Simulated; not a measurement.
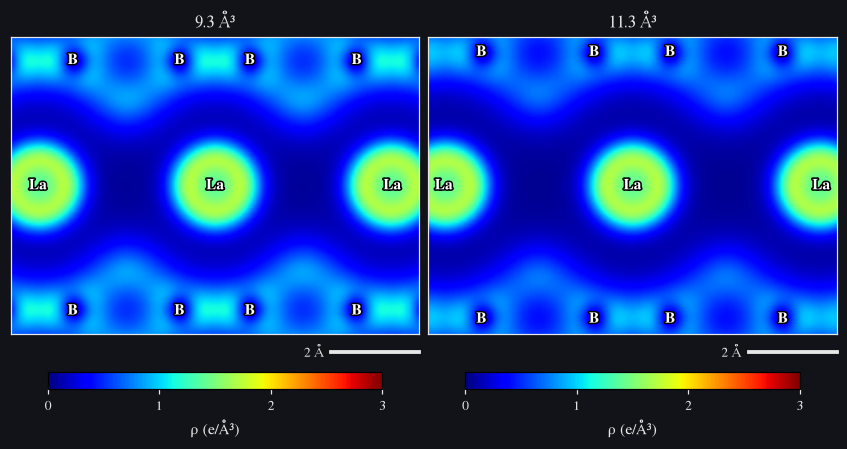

LaB₆. The valence charge density (pseudo) of cells scaled evenly to different volumes (given per atom above each panel), on the (011) plane of each (indices in the axes of the cell below), at one length scale and on one colour scale.

A generated structure, not necessarily the stable one; computed without spin polarisation.

Theory: DFT PBE, scalar-relativistic, plane waves, PAW.

Core electrons are frozen (PAW), and the valence fields are smoothed inside the atomic spheres.

The largest cell:

```yaml
crystal:
  lattice:
    - [4.28899, 0.00000, 0.00000]
    - [0.00000, 4.28899, 0.00000]
    - [0.00000, 0.00000, 4.28899]
  atoms:
    - { symbol: La, position: [0.50000, 0.50000, 0.50000] }
    - { symbol: B, position: [0.70139, 0.00000, 0.00000] }
    - { symbol: B, position: [0.29861, 0.00000, 0.00000] }
    - { symbol: B, position: [0.00000, 0.00000, 0.70139] }
    - { symbol: B, position: [0.00000, 0.00000, 0.29861] }
    - { symbol: B, position: [0.00000, 0.29861, 0.00000] }
    - { symbol: B, position: [0.00000, 0.70139, 0.00000] }
```

| volume (Å³/atom) | B–B contact in the plane (Å) | ρ at its midpoint (e/Å³) | pressure (GPa) | 
| --- | --- | --- | --- |
| 9.32 | 1.600 | 1.129 | 19.5 | 
| 10.25 | 1.660 | ? | ? | 
| 11.27 | 1.728 | 0.917 | −13.9 | 

> Estimate the missing row, and compare with the calculation.

Over the known rows ln ρ falls by 1.62 per Å of B–B distance (the line through the two), which gives 1.024 e/Å³ at 1.660 Å; the calculation gives 1.022 e/Å³. For the pressure, a straight line in volume between the neighbouring rows gives 3.6 GPa; the calculation gives 0.0, lower because pressure rises ever faster on compression.

Wall-clock times with 7 atoms in the input: PBE cell relaxation, 3.3 s on 3 threads; PBE relaxation (2 runs), 7.1 to 8.2 s each on one thread. They ran on Intel Xeon 6975P-C (Granite Rapids). Launch command of the longest: `dft run input.yaml --threads 1 --pin off --max-ram 2560MiB --backend cpu --events-out ev --progress --plain --runs-dir out`. Each time covers all that its run computed. The hosts were shared, and the program was a development build.
